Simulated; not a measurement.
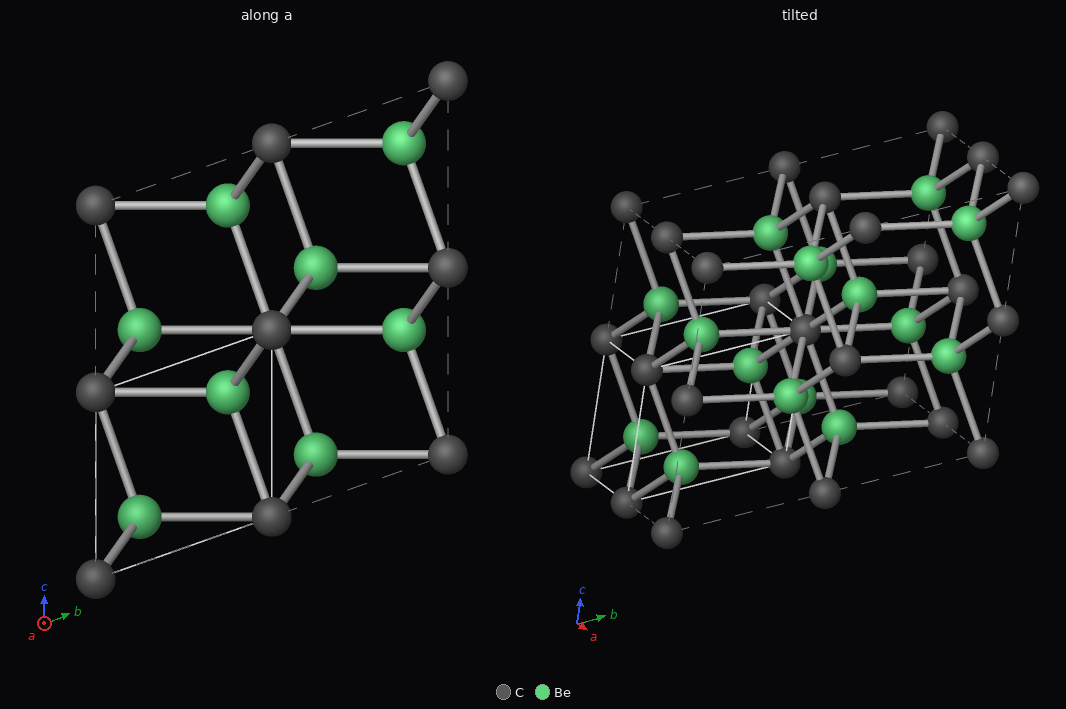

Ball-and-stick drawing of the structure, looking along the a axis and slightly off an axis. 2×2×2 cells are drawn; the solid outline is the simulation cell.

Input used:
```yaml
crystal:
  lattice:
    - [0.0, 2.1604856482, 2.1604856482]
    - [2.1604856482, 0.0, 2.1604856482]
    - [2.1604856482, 2.1604856482, 0.0]
  atoms:
    - { symbol: C, position: [0.0, 0.0, 0.0] }
    - { symbol: Be, position: [0.25, 0.25, 0.25] }
    - { symbol: Be, position: [0.75, 0.75, 0.75] }
kpoints:
  mp_grid: { grid: [6, 6, 6] }
hamiltonian:
  xc: hse06
scf:
  occupations: { method: fixed }
gw:
  n_empty_bands: 75
  ecut_chi: 140
  qp_bands: [v2, c2]
  qp_kpoints: band_edges
  screening: { model: contour_deformation }
```
Run as:
```sh
dft run input.yaml --threads 2 --pin off --max-ram 3686MiB --backend cpu --events-out ev --progress --plain --runs-dir out
```

The calculation used an electronic-structure code, G0W0 on HSE06, plane waves, PAW, with a kinetic-energy cutoff of 420 eV, a 6×6×6 grid in reciprocal space, no spin polarisation.

Question: What does the calculation say: metal or gapped?

Answer: A semiconductor with a GW gap of 2.22 eV on the k-mesh; by the Kohn–Sham levels that the GW step starts from, with a gap of 1.91 eV, indirect; the smallest direct gap is 5.14 eV.

The initial geometry was a structure type filled with these elements by a generator (whether the compound takes this form wasn't checked). Earlier steps of the study may have refined or changed the cell and positions. The program was used for an electronic-structure calculation on it.

Run time: the run behind this (3 atoms in its input) took 24 s of wall time on 2 threads of Arm Neoverse V1. The host was shared, so the time is rough. The program was a development build.
